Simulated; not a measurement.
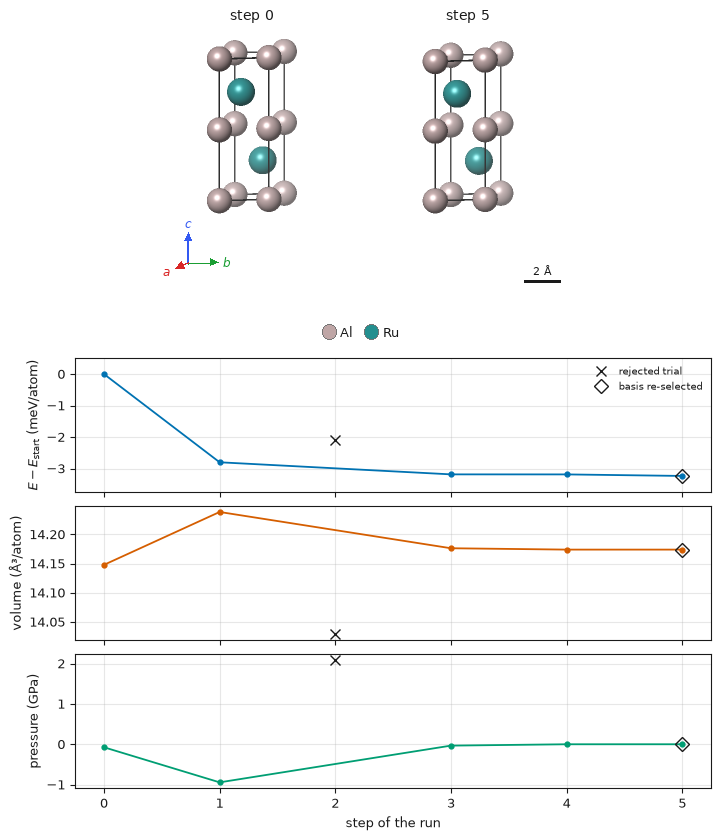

First and last geometry of a relaxation of a crystal of AlRu (built on the nickel arsenide_194 type), with the history of the run. A spheres-only model of the cell of the calculation, seen slightly off an axis.

Case: nickel arsenide type (P6_3/mmc, No. 194).

These are results of DFT PBE, scalar-relativistic, plane waves, PAW, not measurements.

The input:
```yaml
crystal:
  lattice:
    - [2.8493558824, 0.0, 0.0]
    - [-1.4246779412, 2.4676145786, 0.0]
    - [0.0, 0.0, 8.0486441172]
  atoms:
    - { symbol: Al, position: [0.0, 0.0, 0.0] }
    - { symbol: Al, position: [0.0, 0.0, 0.5] }
    - { symbol: Ru, position: [0.3333333333, 0.6666666667, 0.25] }
    - { symbol: Ru, position: [0.6666666667, 0.3333333333, 0.75] }
basis:
  ecutwfc: 420
kpoints:
  mp_grid: { grid: [18, 18, 6] }
hamiltonian:
  xc: pbe
scf:
  occupations: { method: gaussian, width: 0.1 }
output:
  forces: true
  stress: true
  eigenvalues: true
relax:
  adjacent_minimum: "off"
  f_tol: 0.01
  max_steps: 80
  cell: { stress_tol: 0.05 }
```

Command:
```bash
dft run input.yaml --threads 1 --pin off --max-ram 2560MiB --backend cpu --events-out ev --progress --plain --runs-dir out
```

Did the run converge, and what did it change?

It converged. The energy falls by 3.2 meV per atom in 3 accepted moves (5 points after the start). All forces vanish by symmetry, so only the cell relaxes. The pressure goes from −0.07 to 0.00 GPa. The line search rejected the trial step at point 2 of the run, counted from 0. The SCF was repeated once at an unchanged geometry on a basis and grid sized afresh for the cell, which shifted the energy by less than 0.05 meV per atom at most. The atoms keep their places relative to the cell (all moves are under 0.005 Å). The volume changes by +0.2 %, with a = b 2.849 → 2.877 Å (+1.0 %), c 8.049 → 7.910 Å (−1.7 %). Some distances before and after: Al1–Al1 2.849 → 2.877 Å, Ru3–Ru3 2.849 → 2.877 Å, Al1–Ru3 2.599 → 2.582 Å. The space group stays P6_3/mmc (No. 194).

Time and hardware: the PBE cell relaxation behind this (4 atoms in its input) needed 29 s of wall time on one thread of Intel Xeon 6975P-C (Granite Rapids), with a peak memory of 0.47 GiB. The host was shared with other jobs. The program was a development build.
